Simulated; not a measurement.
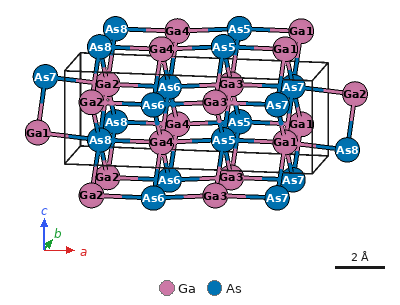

Starting structure of solid GaAs (built on the GeS-62 type type). A ball-and-stick model of the cell of the calculation, seen slightly off an axis.

These are results of an electronic-structure code, DFT, r2SCAN+rVV10, plane waves, PAW, not measurements.

Input
```yaml
crystal:
  lattice:
    - [10.494001173, 0.0, 0.0]
    - [0.0, 3.590843025, 0.0]
    - [0.0, 0.0, 3.9694644325]
  atoms:
    - { symbol: Ga, position: [0.875313532, 0.25, 0.2759501387] }
    - { symbol: Ga, position: [0.124686468, 0.75, 0.7240498613] }
    - { symbol: Ga, position: [0.624686468, 0.75, 0.7759501387] }
    - { symbol: Ga, position: [0.375313532, 0.25, 0.2240498613] }
    - { symbol: As, position: [0.6256315452, 0.25, 0.2775197544] }
    - { symbol: As, position: [0.3743684548, 0.75, 0.7224802456] }
    - { symbol: As, position: [0.8743684548, 0.75, -0.2224802456] }
    - { symbol: As, position: [0.1256315452, 0.25, 1.2224802456] }
kpoints:
  mp_grid: { grid: [2, 6, 6] }
hamiltonian:
  xc: r2scan
  dispersion: rvv10
scf:
  occupations: { method: fermi_dirac, width: 0.03 }
relax:
  f_tol: 0.01
  cell: {}
  max_steps: 120
```

Run as
```bash
dft run input.yaml --threads 4 --pin off --max-ram 4608MiB --backend cpu --events-out ev --progress --plain --runs-dir out
```

Q: What does the optimiser find from here?

A: The largest moves relative to the cell, 0.10 Å, are those of As5, As6, As7 and As8. As5 goes along −c. By element the largest moves are As 0.10 Å, Ga 0.10 Å. The drawn cell changes as follows: a 10.494 → 10.779 Å (+2.7 %), b 3.591 → 3.726 Å (+3.8 %), c 3.969 → 3.727 Å (−6.1 %); the volume changes by +0.1 %. Near-neighbour distances that change, for instance: Ga1–As5 2.620 → 2.695 Å, Ga1–As8 2.635 → 2.695 Å, Ga1–As7 2.681 → 2.635 Å. Bond angles that change, for instance: As8–Ga2–As8 84.1° → 90.0°, As8–Ga2–As8 95.7° → 90.0°, Ga2–As8–Ga2 95.7° → 90.0°. The space group (tolerance 0.01 Å) goes from Pnma (No. 62) to I4/mmm (No. 139). After 6 accepted moves (7 points after the start) the energy has fallen by 0.133 eV per cell of the calculation. Largest force component: 0.11 eV/Å at the start, under 0.0001 eV/Å at the end. Pressure: 0.16 GPa at the start and 0.00 GPa at the end. At 1 point the geometry stayed and the basis and grid were re-selected for the new cell (energy shift of 0.8 meV per cell of the calculation at most each time). Cost: 110 s on 4 threads of Arm Neoverse V1 (shared host), peak memory 1.2 GiB.

The structure at the end:

```
CELL_PARAMETERS angstrom
10.77918 0.00000 0.00000
0.00000 3.72616 0.00000
0.00000 0.00000 3.72664
ATOMIC_POSITIONS crystal
Ga 0.87500 0.25000 0.24999
Ga 0.12500 0.75000 0.75001
Ga 0.62500 0.75000 0.74999
Ga 0.37500 0.25000 0.25001
As 0.62500 0.25000 0.24999
As 0.37500 0.75000 0.75001
As 0.87500 0.75000 0.74999
As 0.12500 0.25000 0.25001
```

The end point in the same view:

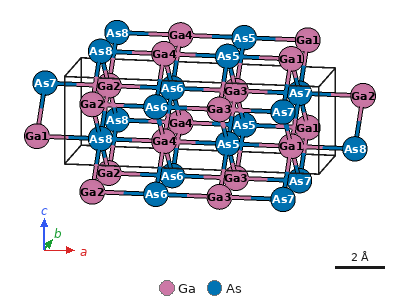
